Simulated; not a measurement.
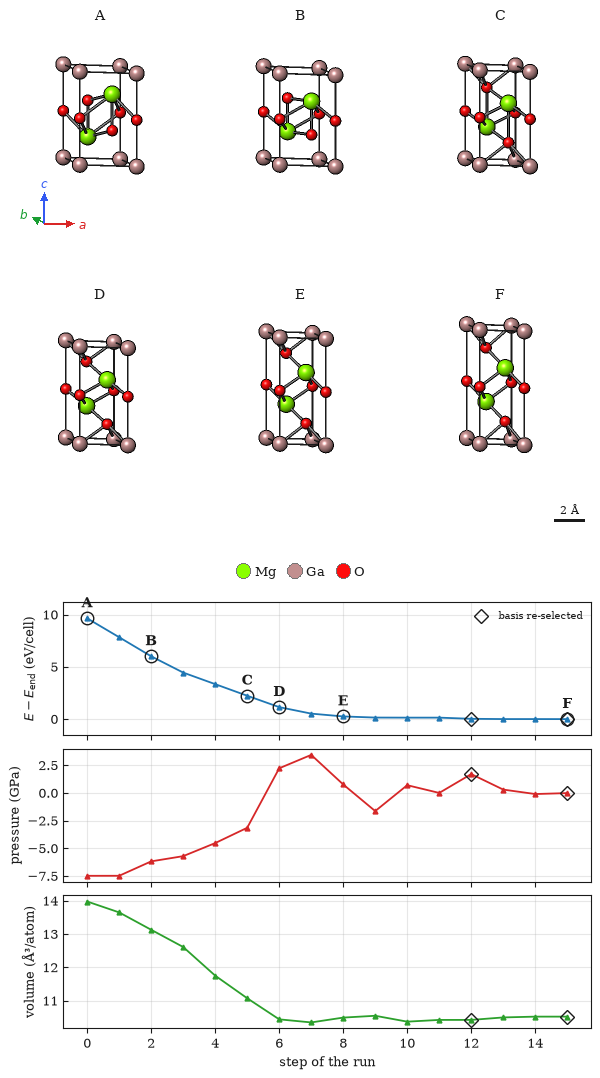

Frames of a relaxation of solid Mg$_{2}$GaO$_{3}$ (built on the Li3LaBi2 type) (coarse preliminary run), marked on the history of the run. The picture is a ball-and-stick view of the cell of the calculation, seen slightly off an axis.

Case: Li3LaBi2 type (P-3m1, No. 164).

These are results of an electronic-structure code, DFT PBE, scalar-relativistic, plane waves, PAW, not measurements. Set-up: plane-wave cutoff 420 eV; k-point mesh 6 × 6 × 4; occupations gaussian; smearing width 0.1 eV; collinear spin; cell and atoms relaxed; force threshold 0.04 eV/Å; at most 70 steps.

**What happens along the run?**

The energy falls by 9.648 eV per cell of the calculation in 13 accepted moves (15 points after the start). Largest force component: 3.6 eV/Å at the start, 0.0062 eV/Å at the end. The pressure goes from −7.47 to −0.01 GPa. At 2 points the geometry stayed and the basis and grid were re-selected for the new cell (energy shift of 0.112 eV per cell of the calculation at most each time). The largest moves relative to the cell, 1.29 Å, are those of O atoms. By element the largest moves are O 1.29 Å, Mg 0.66 Å. Ga stays in place. Cell: a = b 3.923 → 3.078 Å (−21.5 %), c 6.294 → 7.695 Å (+22.3 %). Volume −24.7 %. Near-neighbour distances that change, for instance: Mg–O 2.456 → 3.628 Å, Ga–O 3.177 → 2.286 Å, Mg–O 2.737 → 2.155 Å, Mg–O 2.348 → 2.139 Å. New near contacts form, among them: Ga–O (3.18 → 2.29 Å). Near contacts open, among them: Mg–O (2.46 → 3.63 Å). Among the angles between lasting bonds that change: Mg–O–Mg 113.3° → 92.0°, O–Mg–O 113.3° → 92.0°. The space group stays P-3m1 (No. 164). The program noted that the starting moments weren't kept. Energy changes below include the shifts from bases selected anew. From step 0 to 2: Mg atoms move most (0.38 Å), volume −6.1 %, energy −3.634 eV per cell of the calculation. From step 2 to 5: O atoms move most (0.59 Å), volume −15.7 %, energy −3.776 eV per cell of the calculation. From step 5 to 6: O atoms move most (0.20 Å), volume −5.7 %, energy −1.090 eV per cell of the calculation. From step 6 to 8: Mg atoms move most (0.10 Å), volume +0.5 %, energy −0.892 eV per cell of the calculation. From step 8 to 15: O atoms move most (0.05 Å), volume +0.3 %, energy −0.256 eV per cell of the calculation.

Cost: the PBE cell relaxation behind this (6 atoms in its input) took 6.2 min (wall time) on one thread of Arm Neoverse N1, with a peak memory of 0.42 GiB. Command: `dft run input.yaml --threads 1 --pin off --max-ram 2560MiB --backend cpu --events-out ev --progress --plain --runs-dir out`. The host was shared, so the time is rough. The program was a development build.
